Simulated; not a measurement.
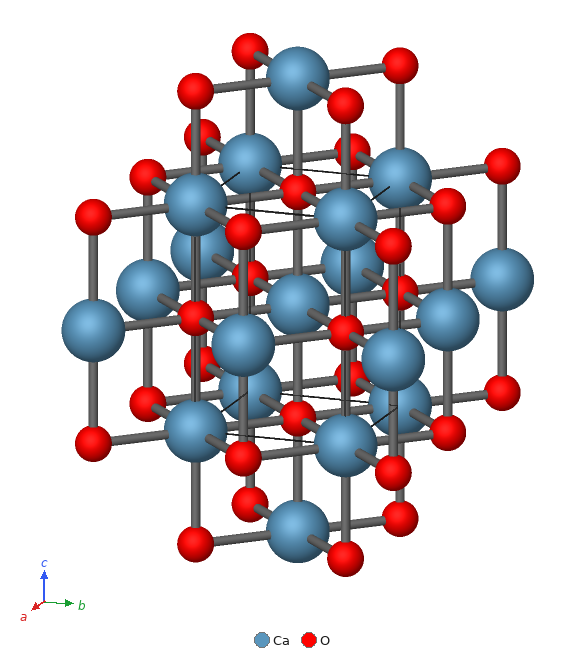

Drawn in the ball-and-stick manner and seen slightly off an axis. Lines trace the edges of the conventional unit cell. Periodic images bonded to atoms of the box are shown as well.

CaO, space group I4/mmm (No. 139), a = 3.391 Å, b = 3.391 Å, c = 4.992 Å, α = 90.00°, β = 90.00°, γ = 90.00°. The structure comes from a structure type filled with these elements by a generator (whether the compound takes this form wasn't checked). The cell was then strained or its atoms displaced on purpose. It went into a calculation with the program.

This one geometry was computed with an electronic-structure code (DFT, plane waves, PAW) at three levels of theory: PBE, r2SCAN and HSE06. It was relaxed with r2SCAN and then strained.

> Which level gives the highest pressure at this volume, and what does that say about its equilibrium volume?

Highest: PBE (-1.5 GPa), which points to the largest equilibrium volume. Lowest, with the smallest volume: r2SCAN (-4.0 GPa) and HSE06 (-3.7 GPa). Levels within 0.5 GPa of each other can't be told apart.

> How does the band gap change with the level of theory?

PBE: a gap of 3.60 eV, indirect; r2SCAN: a gap of 4.14 eV, indirect; HSE06: a gap of 5.26 eV, indirect.

> Collect the results in a table.

| level | cutoff (eV) | k-mesh of the run's cell | gap (eV) | pressure (GPa) |
| --- | --- | --- | --- | --- |
| PBE | 420 | 10×10×10 | 3.60 | -1.5 |
| r2SCAN | 500 | 10×10×10 | 4.14 | -4.0 |
| HSE06 | 420 | 6×6×6 | 5.26 | -3.7 |

Gaps are taken on the k-mesh, the band path or extra points of each run.

Wall-clock times with 2 atoms in the input: PBE single point, 2.4 s; r2SCAN single point, 4.5 s; HSE06 single point, 49 s. They ran on 4 threads (processor not recorded). Launch command: `dft run input.yaml --threads 4 --pin off --max-ram 3686MiB --backend cpu --events-out ev --progress --plain --runs-dir out`. The times give a sense of scale, and aren't a controlled comparison. The program was a development build.
